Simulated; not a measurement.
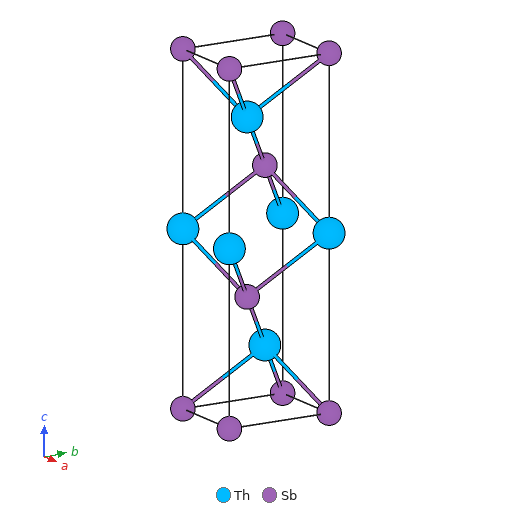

System: ThSb, space group R-3m (No. 166) (cell built by us, not taken from a database). The picture shows the conventional cell.

Structure:
```yaml
crystal:
  lattice:
    - [2.23029, 1.28766, 3.61893]
    - [-2.23029, 1.28766, 3.61893]
    - [0.00000, -2.57531, 3.61893]
  atoms:
    - { symbol: Th, position: [0.50000, 0.50000, 0.50000] }
    - { symbol: Sb, position: [0.00000, 0.00000, 0.00000] }
```

Computed with an electronic-structure code: plane-wave density functional theory, PAW datasets, Gaussian smearing 0.05 eV: equation of state, the given cell scaled in volume with shape and atoms relaxed at each volume (as far as symmetry leaves them free); third-order Birch-Murnaghan fit. Level: PBEsol, no spin polarisation.

- PAW set: soft_2
- wave cutoff: 420 eV
- k mesh: 8×8×8
- symmetry use: detected

V(given) is 31.18 Å³/atom.

Describe the result: the energy above the given cell and pressure against V/V(given). The V/V(given) takes the values 0.96, 0.98, 1.00, 1.02, 1.04.

A third-order Birch–Murnaghan fit gives V0 = 31.18 Å³/atom, B0 = 86.8 GPa and B′ = 4.3. The energy above the given cell is 14.57 meV/atom at V/V(given) 0.96 and 12.55 meV/atom at 1.04; the lowest computed point is at V/V(given) 1.00 (0.00 meV/atom), and no other minimum shows among the points. The pressure falls from 3.881 GPa at V/V(given) 0.96 to −3.127 GPa at 1.04, and changes sign near 1.00. The solid is metallic at every point.

```json
{"V/V(given)": "0.96", "energy above the given cell (meV/atom)": "14.57", "pressure (GPa)": "3.881"}
{"V/V(given)": "0.98", "energy above the given cell (meV/atom)": "3.51", "pressure (GPa)": "1.836"}
{"V/V(given)": "1.00", "energy above the given cell (meV/atom)": "0.00", "pressure (GPa)": "0.000"}
{"V/V(given)": "1.02", "energy above the given cell (meV/atom)": "3.22", "pressure (GPa)": "-1.647"}
{"V/V(given)": "1.04", "energy above the given cell (meV/atom)": "12.55", "pressure (GPa)": "-3.127"}
```

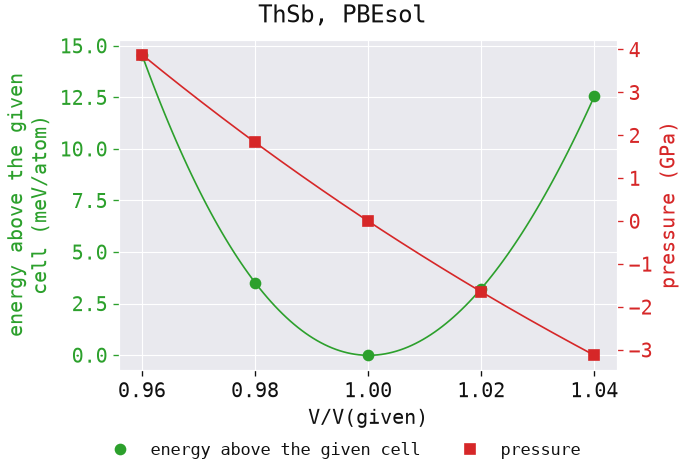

Wall-clock times with 2 atoms in the input, where recorded: PBEsol fixed-volume relaxation (4 runs), 2.4 to 3.8 s each; PBEsol single point, 5.2 s. They ran on 4 threads (processor not recorded). Launch command: `dft run input.yaml --threads 4 --pin off --max-ram 4096MiB --backend cpu --events-out ev --progress --plain --runs-dir out`. This isn't a like-for-like benchmark. The program was a development build.
